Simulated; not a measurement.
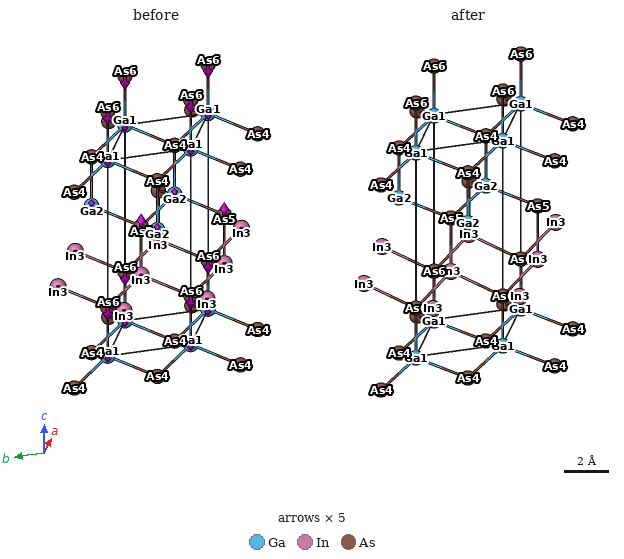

The structure of crystalline InGa₂As₃ (a generated structure, set up in P3m1) before (left) and after (right) a relaxation, at one scale. The purple arrows give the displacements (the part carried along by the change of the cell is left out), magnified 5 times.

The picture is a ball-and-stick view of the cell of the calculation, seen from a free direction.

All numbers below come from DFT, PBE, plane waves, PAW.

Input
```yaml
crystal:
  lattice:
    - [3.9885313647, 0.0, 0.0]
    - [-1.9942656824, 3.4541694856, 0.0]
    - [0.0, 0.0, 9.7698666667]
  atoms:
    - { symbol: Ga, position: [0.0, 0.0, 0.0] }
    - { symbol: Ga, position: [0.6666666667, 0.3333333333, 0.6666666667] }
    - { symbol: In, position: [0.3333333333, 0.6666666667, 0.3333333333] }
    - { symbol: As, position: [0.6666666667, 0.3333333333, 0.9166666667] }
    - { symbol: As, position: [0.3333333333, 0.6666666667, 0.5833333333] }
    - { symbol: As, position: [0.0, 0.0, 0.25] }
kpoints:
  mp_grid: { grid: [6, 6, 2] }
hamiltonian:
  xc: pbe
scf:
  occupations: { method: fermi_dirac, width: 0.02 }
relax:
  f_tol: 0.005
  cell: {}
```

Run as
```bash
dft run input.yaml --threads 4 --pin off --max-ram 6451MiB --backend cpu --events-out ev --progress --plain --runs-dir out
```

### Summarise the run.

Over 4 accepted moves (5 points after the start) the energy falls by 132 meV per atom. Largest force component: 1.7 eV/Å at the start, 0.0044 eV/Å at the end. Pressure: 11.09 GPa at the start and 0.01 GPa at the end. At 1 point the geometry stayed and the basis and grid were re-selected for the new cell (energy shift of 0.8 meV per atom at most each time). The largest move relative to the cell is that of As6, 0.14 Å along −c. Largest moves by element: As 0.14 Å, Ga 0.07 Å, In 0.02 Å. The drawn cell changes as follows: a = b 3.989 → 4.170 Å (+4.5 %), c 9.770 → 10.238 Å (+4.8 %); the volume changes by +14.5 %. Near-neighbour distances that change, for instance: In3–As5 2.442 → 2.670 Å, In3–As6 2.442 → 2.613 Å, Ga1–As4 2.442 → 2.533 Å, Ga2–As4 2.442 → 2.492 Å. Among the angles between lasting bonds that change: In3–As6–In3 109.5° → 105.8°, As6–In3–As6 109.5° → 105.8°, As5–In3–As6 109.5° → 112.9°. The space group stays P3m1 (No. 156). Cost: 16 s on 4 threads of Arm Neoverse V2 (shared host), peak memory 0.53 GiB.
